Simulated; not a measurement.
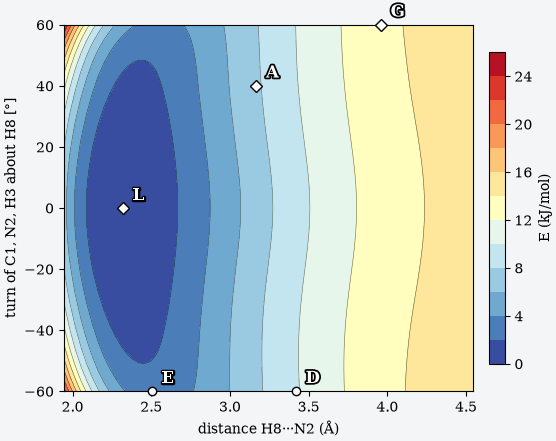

The pair CHN···CHF₃. The turn is about an axis along (−0.94, 0.33, 0.05) in the frame of the relaxed pair, normal to the line between the partners. The first coordinate is: distance H8···N2; the second: turn of C1, N2, H3 about H8. The grid has 13 × 13 points. Points are written as (first, second). All energies are given in kJ/mol relative to the lowest grid point. The calculation used RKS PBE0-D4/def2-SVPD.

The picture shows filled contours, lettered points. Between grid points the surface is interpolated.

Rank the lettered points by energy, lowest first.

Answer. L (0.0 kJ/mol), E (2.9 kJ/mol), A (7.7 kJ/mol), D (9.8 kJ/mol), G (13.4 kJ/mol).

What kind of point is each of A, L: minimum, saddle, maximum or slope?

Answer. A: on a slope; L: minimum. (In these two coordinates alone; a stationary point may lie a little off the grid point.)

The run behind this (8 atoms in its input) took 9.6 min of wall time on one thread of Intel Xeon 6975P-C (Granite Rapids). The host was shared, so the time is rough. The program was a development build.
